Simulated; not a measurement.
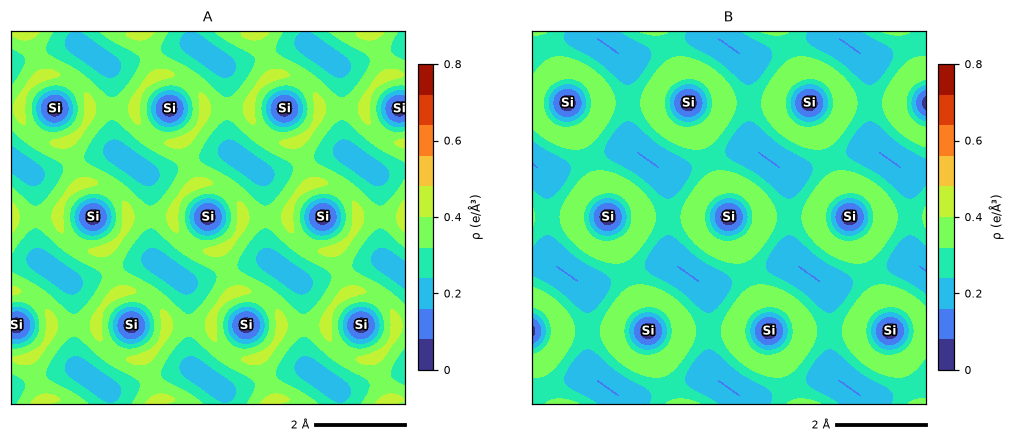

Si. The valence pseudo-density of two cells that differ in size, on the (100) plane of each (indices in the axes of the calculation cell), at one length scale and on one colour scale; one has 13.5 and the other 15.8 Å³ an atom.

Level of theory: DFT, LDA (PW92), plane waves (420 eV) with PAW, scalar-relativistic.

The density is the valence pseudo-density of a PAW calculation; it isn't the true density close to the nuclei.

The larger cell:

```yaml
crystal:
  lattice:
    - [-1.58026, 1.58026, 1.58026]
    - [1.58026, -1.58026, 1.58026]
    - [1.58026, 1.58026, -1.58026]
  atoms:
    - { symbol: Si, position: [0.00000, 0.00000, 0.00000] }
```

The smaller cell: a = 2.600 Å, b = 2.600 Å, c = 2.600 Å, α = 109.47°, β = 109.47°, γ = 109.47°.

Which is the denser cell? Describe the effect of the change.

Answer. Panel A is the smaller cell, by 14 % in volume. From the larger cell to the smaller, the shortest Si–Si contact goes from 2.74 to 2.60 Å, and the density at its midpoint from 0.28 to 0.34 e/Å³; the pressure goes from −9 to 4.7 GPa.

Cost: of two timed runs behind this, the shorter needed 0.7 s of wall time and the longer 0.78 s, on 2 threads (processor not recorded). The program was a development build.
